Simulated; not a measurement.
# TiMo (Pm-3m): equation of state

How stiff is TiMo in PBE, and what volume does it want? The cell is scaled to several volumes.

Program: an electronic-structure code. These are calculated values, not measurements. Logs are shortened: lines on timing, memory, paths and dates and some standing lists are left out, and cuts for length are marked.

## 1. Starting point

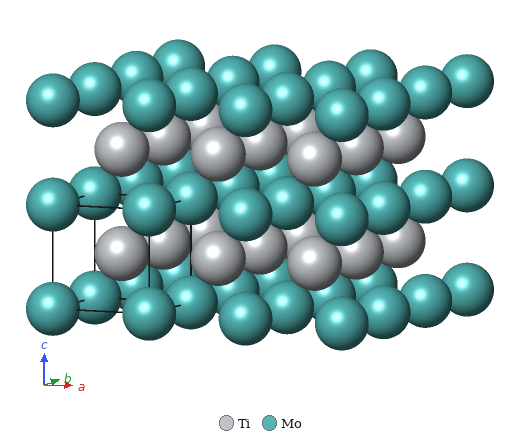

The structure, seen slightly off an axis (titanium light grey, molybdenum teal).

The cell was built by a generator and needn't be a form met in nature.

## 2. Single point, PBE, 14.90 Å³/atom (volume scaled by 0.94)

input.yaml

```yaml
crystal:
  lattice:
    - [3.1003018713, 0.0, 0.0]
    - [0.0, 3.1003018713, 0.0]
    - [0.0, 0.0, 3.1003018713]
  atoms:
    - { symbol: Ti, position: [0.5, 0.5, 0.5] }
    - { symbol: Mo, position: [0.0, 0.0, 0.0] }
hamiltonian:
  xc: pbe
  pseudopotentials: { kind: paw }
kpoints:
  mp_grid: { grid: [8, 8, 8] }
scf:
  occupations: { method: fermi_dirac, width: 0.05 }
output:
  forces: true
  stress: true
  eigenvalues: true
```

Potentials or basis: built-in PAW.

Launch:

```
$ dft run input.yaml --threads 2 --pin off --max-ram 5632MiB --backend cpu --events-out ev --progress --plain --runs-dir out
```

Output:

```text
Warning: RAYON_NUM_THREADS=2 ignored (pool sized by the plan → 2); use --threads N
Engine: dft, x86_64-unknown-linux-gnu
Pseudopotentials: kind: paw
Pseudopotential: Ti, paw, valence charge 12, recommended cutoff 420 eV (normal), Ti.paw
Pseudopotential: Mo, paw, valence charge 14, recommended cutoff 420 eV (normal), Mo.paw
Functional definition: PBE
  parameter kappa = 0.804
  parameter beta = 0.06672455060314922
  exchange = pbe_x(kappa = kappa, mu = beta*pi^2/3)
  correlation = pbe_c(beta = beta)
Crystal: 2 atoms, lattice volume = 29.800 Å³
Basis set: ecut = 420 eV, 587 PW (Γ), exchange–correlation on 48×48×48 points (8 copies of the dense FFT grid, shifted against one another)
Bands: 17, of which v1, the nominal top of the filled ones, is band 13 counted from 1 (12 counted from 0)
Symmetry: 48 space group operations
Space group: Pm-3m (ITA 221), of the structure as read, at distance tolerance 3.1e-5 Å
k-points: 35 of 512
Non-local potential: Ti, projectors of the file, l = 0: 3, l = 1: 2, l = 2: 3, l = 3: 1
Non-local potential: Mo, projectors of the file, l = 0: 3, l = 1: 2, l = 2: 2, l = 3: 1
PAW form: soft (Blöchl's): semilocal exchange-correlation on the pseudo side does not see the compensation charge
PAW one-centre angular grid: Ti, 590 points (default); XC on 64 Gauss nodes
PAW one-centre angular grid: Mo, 590 points (default); XC on 64 Gauss nodes
Initial density: superposition of atomic densities (neutral atoms: chi_scale 0, normalization atom), corrected by the library's trained network
Initial wavefunctions: pseudopotential atomic-orbital guess
Functional: x = pbe(κ = 0.804, μ = 0.2195149727645171), c = pbe(β = 0.06672455060314922)
SCF iter   1: F=—  HF=-7455.704144 eV  |F-HF|=—  |Δ(HF+E_count)|=         —  Δρ=9.62e-3  dr2=4.30e-2  ethr=1.77e-3  ⟨swp⟩=5.0  Hψ=2503  notcnv=0
preconditioner: auto → none  [metal: Δε(μ)=0.055 eV  Ē_g=4.209 eV  σ=0.050 eV  W_gap=0.25  n_scr=6 (ndim 8)  ℏωp=21.5 eV  f_vac=0.000  D(μ)=2.70/eV (n_scr^D=26)  sad-step TF]
SCF iter   2: F=—  HF=-7455.702679 eV  |F-HF|=—  |Δ(HF+E_count)|=   1.47e-3  Δρ=7.22e-3  dr2=2.69e-2  ethr=1.65e-4  ⟨swp⟩=1.1  Hψ=878  notcnv=0
SCF iter   3: F=—  HF=-7455.699795 eV  |F-HF|=—  |Δ(HF+E_count)|=   2.88e-3  Δρ=8.84e-4  dr2=1.83e-4  ethr=1.03e-4  ⟨swp⟩=2.0  Hψ=776  notcnv=0
SCF iter   4: F=—  HF=-7455.699782 eV  |F-HF|=—  |Δ(HF+E_count)|=   1.23e-5  Δρ=2.74e-4  dr2=2.86e-5  ethr=7.05e-7  ⟨swp⟩=2.0  Hψ=994  notcnv=0
SCF iter   5: F=—  HF=-7455.699788 eV  |F-HF|=—  |Δ(HF+E_count)|=   5.05e-6  Δρ=6.55e-5  dr2=1.60e-6  ethr=1.10e-7  ⟨swp⟩=2.2  Hψ=814  notcnv=0
SCF iter   6: F=-7455.699787 eV  HF=-7455.699787 eV  |F-HF|=2.41e-8  |Δ(HF+E_count)|=   1.34e-7  Δρ=1.17e-5  dr2=3.25e-8  ethr=3.85e-10  ⟨swp⟩=3.2  Hψ=2186  notcnv=0
SCF 1 converged in 6 iterations: F = -7455.699787 eV  dr2 = 3.25e-8
SCF converged after 6 iterations
Free energy (F): -7455.699787 eV
Harris-Foulkes:  -7455.699787 eV  (|F-HF|=2.41e-8)
Internal energy: -7455.676623 eV  (E = F + TS)
E sigma→0 (E₀):  -7455.688205 eV
Entropy (-TS):   -0.023165 eV (-11.582 meV/atom)
Fermi energy:    18.498433 eV
--- Per-component energies (eV) ---
  E_band       = -167.844706
  E_kinetic    = 720.604981
  E_local      = -1488.916977  (includes V_loc(G=0)·N_el)
  E_nonlocal   = 152.507376
  E_hartree    = 559.231576
  E_xc         = -283.015763
  E_vxc        = -353.764818  (∫ρ·V_xc dr)
  E_paw        = -4250.067385  (= ΣΔE_a)
  E_vpaw       = -316.734868  (= ΣTr[D̂ρ^β])
  E_aug_tail   = 0.000148  (compensation charges beyond the density's cutoff)
  E_ewald      = -2866.020579
  E_smearing   = -0.023165  (= −TS)
  E_closure    = -0.000000  (closes the sum)
  Σ components = -7455.699787   (vs F -7455.699787, Δ=0.00e0)
--- Forces (eV/Å), atoms counted from 1 ---
  atom   1  Ti     0.00000000    -0.00000000     0.00000000
  atom   2  Mo    -0.00000000     0.00000000     0.00000000
  max |Σ_I F_I| component: 6.15e-29 eV/Å
--- Stress (GPa, compression-positive) ---
       11.865068       0.000000       0.000000
        0.000000      11.865068       0.000000
        0.000000       0.000000      11.865068
  P = ⅓ Tr σ = 11.8651 GPa (118.651 kbar)
--- Band table (eV; the first three rows and the last of 35) ---
  k-point 0: bands = ["-41.5206", "-37.4175", "-15.5995", "-15.5995", "-15.5995", "-13.5353", "-13.5353", "-13.5353", "12.2074", "14.6358", "14.6358", "18.8447", "18.8447", "18.8447", "21.5963", "21.5963", "23.4661"]
  k-point 1: bands = ["-41.5152", "-37.4171", "-15.6314", "-15.5826", "-15.5826", "-13.5846", "-13.5491", "-13.5491", "12.5402", "14.8114", "14.9035", "18.7975", "18.7975", "18.9820", "21.2182", "21.7295", "22.7462"]
  k-point 2: bands = ["-41.5022", "-37.4161", "-15.7074", "-15.5408", "-15.5408", "-13.7022", "-13.5833", "-13.5833", "13.4399", "15.3217", "15.5710", "18.7207", "18.7207", "19.3809", "20.2474", "21.4983", "21.4983"]
  k-point 34: bands = ["-41.4311", "-37.3712", "-15.7573", "-15.7573", "-15.7573", "-13.8303", "-13.8303", "-13.8303", "16.4140", "16.4140", "16.4140", "18.1931", "18.1931", "18.1931", "22.0672", "22.0672", "22.3644"]
```

It took 0.91 s on 2 threads of AMD EPYC 7R43 (Zen 3), shared host; peak memory 0.35 GiB.

Results:

```yaml
Free_energy: -7455.6998 eV
Pressure: 11.9 GPa
Band_gap_on_the_k_mesh: none (metal or under the smearing width)
```

## 3. Single point, PBE, 15.22 Å³/atom (volume scaled by 0.96)

input.yaml: that of step 2 with these lines changed.

```diff
@@ -2,5 +2,5 @@
   lattice:
-    - [3.1003018713, 0.0, 0.0]
-    - [0.0, 3.1003018713, 0.0]
-    - [0.0, 0.0, 3.1003018713]
+    - [3.1221357025, 0.0, 0.0]
+    - [0.0, 3.1221357025, 0.0]
+    - [0.0, 0.0, 3.1221357025]
   atoms:
```

Potentials or basis: built-in PAW.

Launch:

```
$ dft run input.yaml --threads 2 --pin off --max-ram 5632MiB --backend cpu --events-out ev --progress --plain --runs-dir out
```

It took 0.96 s on 2 threads of AMD EPYC 7R43 (Zen 3), shared host; peak memory 0.36 GiB.

Results (log left out):

* Free energy: -7455.7379 eV
* Pressure: 7.5 GPa
* Band gap on the k mesh: none (metal or under the smearing width)

## 4. Single point, PBE, 15.53 Å³/atom (volume scaled by 0.98)

input.yaml: that of step 3 with these lines changed.

```diff
@@ -2,5 +2,5 @@
   lattice:
-    - [3.1221357025, 0.0, 0.0]
-    - [0.0, 3.1221357025, 0.0]
-    - [0.0, 0.0, 3.1221357025]
+    - [3.1436683533, 0.0, 0.0]
+    - [0.0, 3.1436683533, 0.0]
+    - [0.0, 0.0, 3.1436683533]
   atoms:
```

Launch:

```
$ dft run input.yaml --threads 2 --pin off --max-ram 5632MiB --backend cpu --events-out ev --progress --plain --runs-dir out
```

Wall time 0.98 s (2 threads of AMD EPYC 7R43 (Zen 3), shared host); peak memory 0.36 GiB.

It converged, with:

```yaml
Free_energy: -7455.7594 eV
Pressure: 3.5 GPa
Band_gap_on_the_k_mesh: none (metal or under the smearing width)
```

## 5. Single point, PBE, 15.85 Å³/atom

input.yaml: that of step 4 with these lines changed.

```diff
@@ -2,5 +2,5 @@
   lattice:
-    - [3.1436683533, 0.0, 0.0]
-    - [0.0, 3.1436683533, 0.0]
-    - [0.0, 0.0, 3.1436683533]
+    - [3.16491, 0.0, 0.0]
+    - [0.0, 3.16491, 0.0]
+    - [0.0, 0.0, 3.16491]
   atoms:
```

Launch:

```
$ dft run input.yaml --threads 2 --pin off --max-ram 5632MiB --backend cpu --events-out ev --progress --plain --runs-dir out
```

It took 1 s on 2 threads of AMD EPYC 7R43 (Zen 3), shared host; peak memory 0.36 GiB.

The run converged. Its results:

- Free energy: -7455.7659 eV
- Pressure: -0.1 GPa
- Band gap on the k mesh: none (metal or under the smearing width)

## 6. Single point, PBE, 16.17 Å³/atom (volume scaled by 1.02)

input.yaml: that of step 5 with these lines changed.

```diff
@@ -2,5 +2,5 @@
   lattice:
-    - [3.16491, 0.0, 0.0]
-    - [0.0, 3.16491, 0.0]
-    - [0.0, 0.0, 3.16491]
+    - [3.1858702797, 0.0, 0.0]
+    - [0.0, 3.1858702797, 0.0]
+    - [0.0, 0.0, 3.1858702797]
   atoms:
```

Potentials or basis: built-in PAW.

Launch:

```
$ dft run input.yaml --threads 2 --pin off --max-ram 5632MiB --backend cpu --events-out ev --progress --plain --runs-dir out
```

Run time: 0.97 s. Hardware: 2 threads of AMD EPYC 7R43 (Zen 3), shared host; peak memory 0.35 GiB.

Results (log left out):

| Property | Result |
| --- | --- |
| Free energy | -7455.7588 eV |
| Pressure | -3.4 GPa |
| Band gap on the k mesh | none (metal or under the smearing width) |

## 7. Single point, PBE, 16.48 Å³/atom (volume scaled by 1.04)

input.yaml: that of step 6 with these lines changed.

```diff
@@ -2,5 +2,5 @@
   lattice:
-    - [3.1858702797, 0.0, 0.0]
-    - [0.0, 3.1858702797, 0.0]
-    - [0.0, 0.0, 3.1858702797]
+    - [3.2065583287, 0.0, 0.0]
+    - [0.0, 3.2065583287, 0.0]
+    - [0.0, 0.0, 3.2065583287]
   atoms:
```

Launch:

```
$ dft run input.yaml --threads 2 --pin off --max-ram 5632MiB --backend cpu --events-out ev --progress --plain --runs-dir out
```

Run time: 1.1 s. Hardware: 2 threads of AMD EPYC 7R43 (Zen 3), shared host; peak memory 0.34 GiB.

Results (log left out):

```
Free energy            : -7455.7393 eV
Pressure               : -6.4 GPa
Band gap on the k mesh : none (metal or under the smearing width)
```

## 8. Single point, PBE, 16.80 Å³/atom (volume scaled by 1.06)

input.yaml: that of step 7 with these lines changed.

```diff
@@ -2,5 +2,5 @@
   lattice:
-    - [3.2065583287, 0.0, 0.0]
-    - [0.0, 3.2065583287, 0.0]
-    - [0.0, 0.0, 3.2065583287]
+    - [3.2269828178, 0.0, 0.0]
+    - [0.0, 3.2269828178, 0.0]
+    - [0.0, 0.0, 3.2269828178]
   atoms:
@@ -19 +19,5 @@
   eigenvalues: true
+  write_density: true
+  write_potential: true
+  elf: true
+  volumetric_format: npy
```

Launch:

```
$ dft run input.yaml --threads 2 --pin off --max-ram 5632MiB --backend cpu --events-out ev --progress --plain --runs-dir out
```

It took 1.2 s on 2 threads of AMD EPYC 7R43 (Zen 3), shared host; peak memory 0.36 GiB.

It converged, with:

```
Free energy            : -7455.7085 eV
Pressure               : -9.1 GPa
Band gap on the k mesh : none (metal or under the smearing width)
```

## 9. Equation of state, PBE

Potentials or basis: built-in PAW.

No new run: the results of the series are fitted here.

Results:

| Property | Result |
| --- | --- |
| Equilibrium volume | 15.84 Å³/atom |
| Bulk modulus | 173 GPa |
| Pressure derivative of the bulk modulus | 3.9 |

Energy against volume, from the lowest point:
```csv
volume (Å³/atom),energy (meV/atom)
14.900,33.06
15.217,14.00
15.534,3.24
15.851,0.00
16.168,3.58
16.485,13.33
16.802,28.69
```

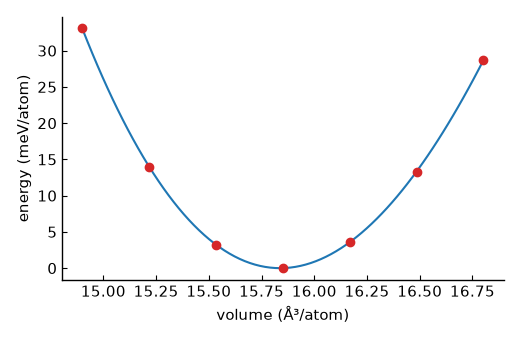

E(V) and its fit.

PBE usually gives volumes a little too large and moduli too small. Zero-point motion and thermal expansion aren't in these numbers.
